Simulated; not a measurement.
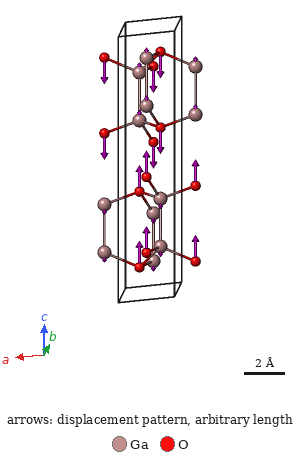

One vibrational mode of solid GaO (a generated structure) at the zone centre. Displacements are drawn as purple arrows; their common scale and sign are arbitrary. Style: ball-and-stick. Shown: the cell of the calculation, from a free direction.

Theory: DFT PBE, scalar-relativistic, plane waves, PAW. (plane-wave cutoff 420 eV; k-point mesh 12 × 12 × 2; occupations fixed; no spin polarisation)

Frequencies are those without the non-analytic (LO–TO) term.

Question: Give the symmetry, activity and frequency of this mode.

Answer: This is the B₁g mode at 477 cm⁻¹, optical level 9 of 11, counted from below (close levels taken together), silent by symmetry (neither infrared- nor Raman-active). All motion is along c; atoms of one kind move against one another, with no net shift of any sublattice; the kinetic energy is shared as O 82 %, Ga 18 %.

Limits of the set-up: without a dispersion correction the spacing of layers or molecules that only dispersion holds together is unreliable.

Timing: the PBE phonon run behind this took 7.4 min of wall time on 4 threads of Intel Xeon at 2.7 GHz, with a peak memory of 2.4 GiB. Command: `dft run input.yaml --threads 4 --pin off --max-ram 12288MiB --backend cpu --events-out ev --progress --plain --runs-dir out`. The host was shared, so the time is rough. The program was a development build.
